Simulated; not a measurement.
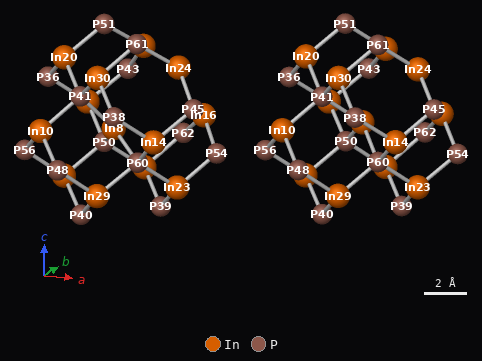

Two geometries of a defect cell of composition In32P31 (cell charge +2), drawn at one scale. One is the start of a relaxation, the other its converged end. The picture is a ball-and-stick view of the atoms within 5.8 Å of the atom that moves most (axes of the cell of the calculation (origin shifted)), seen slightly off an axis.

Level of theory: DFT, PBEsol, PAW, plane waves. Settings: plane-wave cutoff 420 eV; k-point mesh 1 × 1 × 1; mesh shifted by (0.25, 0.25, 0.25); collinear spin; atoms relaxed in a fixed cell; force threshold 0.03 eV/Å; at most 80 steps.

**Which one is relaxed?**

The left one is the relaxed one. An In atom moves most: 0.47 Å along [−1 −1 −1]. Largest moves by element: In 0.47 Å, P 0.08 Å. The cell doesn't change. Some distances before and after: In–P 2.576 → 2.487 Å, In–P 2.475 → 2.539 Å, In–P 2.548 → 2.488 Å, In–P 2.571 → 2.514 Å. Among the angles between lasting bonds that change: In–P–In 110.3° → 98.5°, In–P–In 109.4° → 98.5°, P–In–P 108.8° → 117.4°. Over 5 geometry steps the energy falls by 0.622 eV per cell of the calculation. The largest force component goes from 0.66 to 0.012 eV/Å. Cost: 7.1 s on 1 × NVIDIA GB200 with 8 threads of Arm Neoverse-V2, peak memory 2.1 GiB.

Limits of the set-up: the cell is charged, on a uniform background, and energies carry no finite-size correction.
